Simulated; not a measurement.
Al2Cu (space group P6_3/mmc, No. 194): coordinates from a relaxation with DFT PBE, scalar-relativistic, plane waves, PAW; the starting structure was generated, so it need not be a known form of this composition.

Space group P6_3/mmc (No. 194). a = 2.887 Å, b = 2.887 Å, c = 12.303 Å, α = 90.00°, β = 90.00°, γ = 120.00°
```tsv
atom	site	symmetry	x	y	z
Al	4f	3m.	0.3333	0.6667	0.4085
Cu	2b	-6m2	0.0000	0.0000	0.2500
```

Describe the stacking along c, with columns A (0, 0), B (1/3, 2/3), C (2/3, 1/3) of the hexagonal mesh.

Al(B) – Cu(A) – Al(B) – Al(C) – Cu(A) – Al(C) (six layers in 12.30 Å).

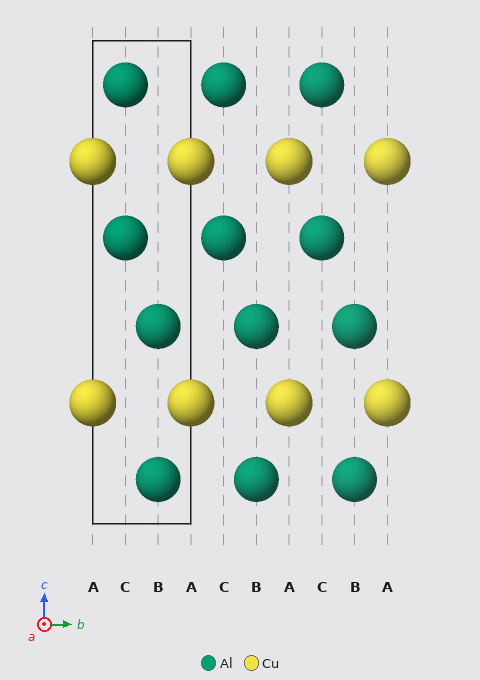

Projection along an edge of the hexagonal mesh, stacking direction c upwards. The dashed lines mark the three columns A (0, 0), B (1/3, 2/3) and C (2/3, 1/3). The sequence starts with the first layer at or above the cell's origin.

The PBE cell relaxation behind this (6 atoms in its input) took 7.5 min of wall time on one thread (processor not recorded). The program was a development build.
